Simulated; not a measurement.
**Zn: 5 runs along one coordinate**

System: Zn (P6/mmm, 3 atoms in the cell).
Method: DFT, BLYP, plane waves (420 eV) with PAW, scalar-relativistic, no spin polarisation.

The 5 runs differ only in the geometry, by an even scaling of the cell at fixed fractional positions.

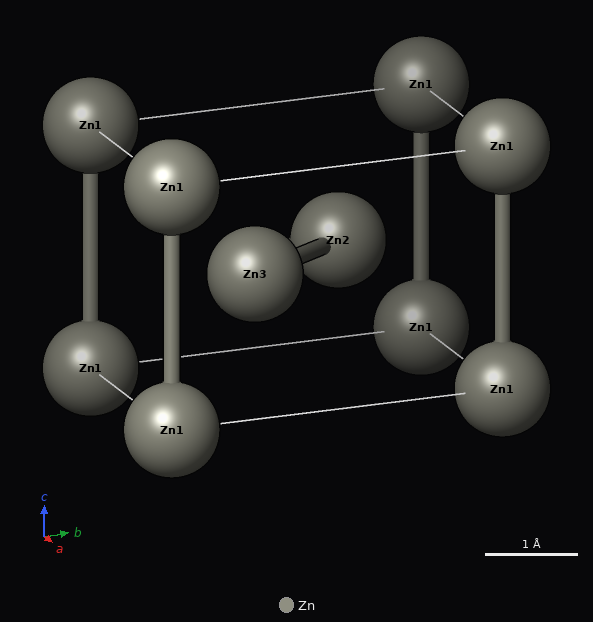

Figure 1. The structure of run 3 (ball-and-stick view of the cell of the calculation, seen slightly off an axis; atoms are numbered from 1 in the order of the input).

**Input of run 3**
```yaml
crystal:
  lattice:
    - [4.774611437, 0.0, 0.0]
    - [-2.3873057185, 4.1349347976, 0.0]
    - [0.0, 0.0, 2.6852429711]
  atoms:
    - { symbol: Zn, position: [0.0, 1.0, 1.0] }
    - { symbol: Zn, position: [0.3333333333, 0.6666666667, 0.5] }
    - { symbol: Zn, position: [0.6666666667, 0.3333333333, 0.5] }
hamiltonian:
  xc: blyp
  pseudopotentials:
    kind: paw
    paw:
      Zn: "pseudopotentials/Zn.paw"
basis:
  ecutwfc: 420
  fft_grid_basis: typed
kpoints:
  mp_grid: { grid: [9, 9, 13], shift: [0, 0, 0] }
magnetization:
  spin_polarized: false
scf:
  occupations: { method: fermi_dirac, width: 0.1 }
  lower_state_search: "off"
output:
  stress: true
```

Lattice vectors (Å) and fractional positions of run 3:
```
   4.774611    0.000000    0.000000
  -2.387306    4.134935    0.000000
   0.000000    0.000000    2.685243
Zn  0.000000  1.000000  1.000000
Zn  0.333333  0.666667  0.500000
Zn  0.666667  0.333333  0.500000
```

Run 4 differs from it as follows:
```diff
-    - [4.774611437, 0.0, 0.0]
-    - [-2.3873057185, 4.1349347976, 0.0]
-    - [0.0, 0.0, 2.6852429711]
+    - [4.8986824272, 0.0, 0.0]
+    - [-2.4493412136, 4.242383427, 0.0]
+    - [0.0, 0.0, 2.7550205349]
```

**Results, with one run withheld**

| run | volume per atom (Å³) | free energy per atom, from the lowest run given (meV) | pressure (GPa) |
| --- | --- | --- | --- |
| 1 | 15.551 | 38.78 | 6.70 |
| 2 | 16.258 | 15.79 | 3.85 |
| 3 | 17.671 | 0.00 | 0.08 |
| 4 | 19.085 | ? | ? |
| 5 | 19.792 | 19.37 | −2.55 |

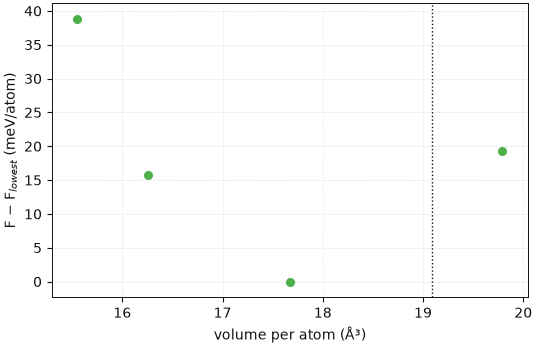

Figure 2. Free energy per atom of the runs given; the dotted line marks run 4.

What should run 4 give?

A quadratic polynomial in V^(−2/3) (the Birch–Murnaghan form), fitted to the 4 runs given, misses them by at most 0.73 meV per atom. With x = V^(−2/3) − 0.15010 Å⁻², it reads F = 1.8565 + 1405.6 x + 2.0239e+05 x² (meV per atom). At run 4 it gives 8.24 meV per atom, and the run itself gives 9.32. The slope of the fit gives a pressure −dF/dV of −2.09 GPa there, and the run prints −1.97 GPa. The two needn't agree exactly: the fit is approximate, and the printed stress carries an error of its own. The fit has its minimum at 17.811 Å³ per atom, where V d²F/dV² gives 34.8 GPa. Cell shape and fractional positions are held, so this is the stiffness under even scaling; the relaxed bulk modulus wasn't computed.

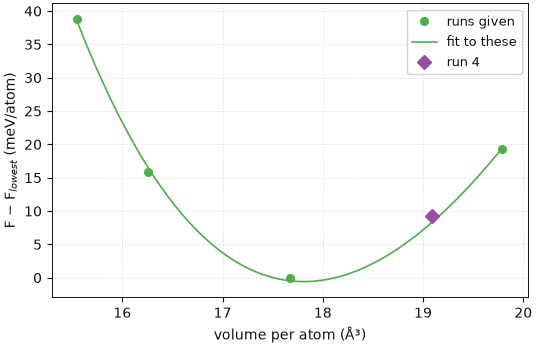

Figure 3. The fit and the withheld run.

**Output, shortened to warnings, some set-up lines, iterations and results (run 4)**
```
Basis set: ecut = 420 eV, 1119 PW (Γ), exchange–correlation on 72×72×40 points (8 copies of the dense FFT grid, shifted against one another)
Symmetry: 24 space group operations
k-points: 84 of 1053
Initial density: superposition of atomic densities (neutral atoms: chi_scale 0, normalization atom), corrected by the library's trained network
[...]
SCF iter   1: F=—  HF=-9985.050841 eV  |F-HF|=—  |Δ(HF+E_count)|=         —  Δρ=6.44e-3  dr2=2.64e-2  ethr=1.77e-3  ⟨swp⟩=5.3  Hψ=7892  notcnv=0
SCF iter   2: F=—  HF=-9985.048380 eV  |F-HF|=—  |Δ(HF+E_count)|=   2.46e-3  Δρ=4.88e-3  dr2=1.04e-2  ethr=7.34e-5  ⟨swp⟩=1.0  Hψ=2520  notcnv=0
SCF iter   3: F=—  HF=-9985.052910 eV  |F-HF|=—  |Δ(HF+E_count)|=   4.53e-3  Δρ=4.26e-3  dr2=7.86e-3  ethr=2.89e-5  ⟨swp⟩=2.0  Hψ=3411  notcnv=0
SCF iter   4: F=—  HF=-9985.049024 eV  |F-HF|=—  |Δ(HF+E_count)|=   3.89e-3  Δρ=6.30e-4  dr2=1.74e-4  ethr=2.18e-5  ⟨swp⟩=2.0  Hψ=3128  notcnv=0
SCF iter   5: F=—  HF=-9985.049085 eV  |F-HF|=—  |Δ(HF+E_count)|=   6.08e-5  Δρ=6.04e-4  dr2=1.45e-4  ethr=4.82e-7  ⟨swp⟩=2.0  Hψ=3429  notcnv=0
SCF iter   6: F=—  HF=-9985.049056 eV  |F-HF|=—  |Δ(HF+E_count)|=   2.89e-5  Δρ=4.26e-4  dr2=6.12e-5  ethr=4.03e-7  ⟨swp⟩=2.4  Hψ=3719  notcnv=0
SCF iter   7: F=—  HF=-9985.049057 eV  |F-HF|=—  |Δ(HF+E_count)|=   7.92e-7  Δρ=2.32e-4  dr2=1.79e-5  ethr=1.70e-7  ⟨swp⟩=2.0  Hψ=3167  notcnv=0
SCF iter   8: F=-9985.049050 eV  HF=-9985.049050 eV  |F-HF|=2.44e-8  |Δ(HF+E_count)|=   6.81e-6  Δρ=6.08e-6  dr2=1.96e-8  ethr=2.78e-10  ⟨swp⟩=4.0  Hψ=8876  notcnv=0
SCF 1 converged in 8 iterations: F = -9985.049050 eV  dr2 = 1.96e-8
SCF converged after 8 iterations
Free energy (F): -9985.049050 eV
Harris-Foulkes:  -9985.049050 eV  (|F-HF|=2.44e-8)
Internal energy: -9985.008917 eV  (E = F + TS)
E sigma→0 (E₀):  -9985.028984 eV
Entropy (-TS):   -0.040133 eV (-13.378 meV/atom)
Fermi energy:    8.341105 eV
--- Per-component energies (eV) ---
  E_band       = 65.808812
  E_kinetic    = 390.826717
  E_local      = -5037.699149  (includes V_loc(G=0)·N_el)
  E_nonlocal   = 1826.211457
  E_hartree    = 2106.563964
  E_xc         = -406.288566
  E_vxc        = -149.662374  (∫ρ·V_xc dr)
  E_paw        = -5509.753427  (= ΣΔE_a)
  E_vpaw       = -1177.002783  (= ΣTr[D̂ρ^β])
  E_aug_tail   = -0.001114  (compensation charges beyond the density's cutoff)
  E_ewald      = -3354.671934
  E_core_change = -0.196865  (= ΣΔE_core)
  E_smearing   = -0.040133  (= −TS)
  E_closure    = -0.000000  (closes the sum)
  Σ components = -9985.049050   (vs F -9985.049050, Δ=0.00e0)
--- Stress (GPa, compression-positive) ---
       -1.535107       0.000000       0.000000
        0.000000      -1.535107       0.000000
        0.000000       0.000000      -2.827248
  P = ⅓ Tr σ = -1.9658 GPa (-19.658 kbar)
```

Cost: 5 timed runs behind this (BLYP equation of state; inputs of 3 atoms) needed 3 to 3.6 s of wall time each (median 3.2 s), on 2 threads of Arm Neoverse V2. The hosts were shared, so the times are rough. The program was a development build.
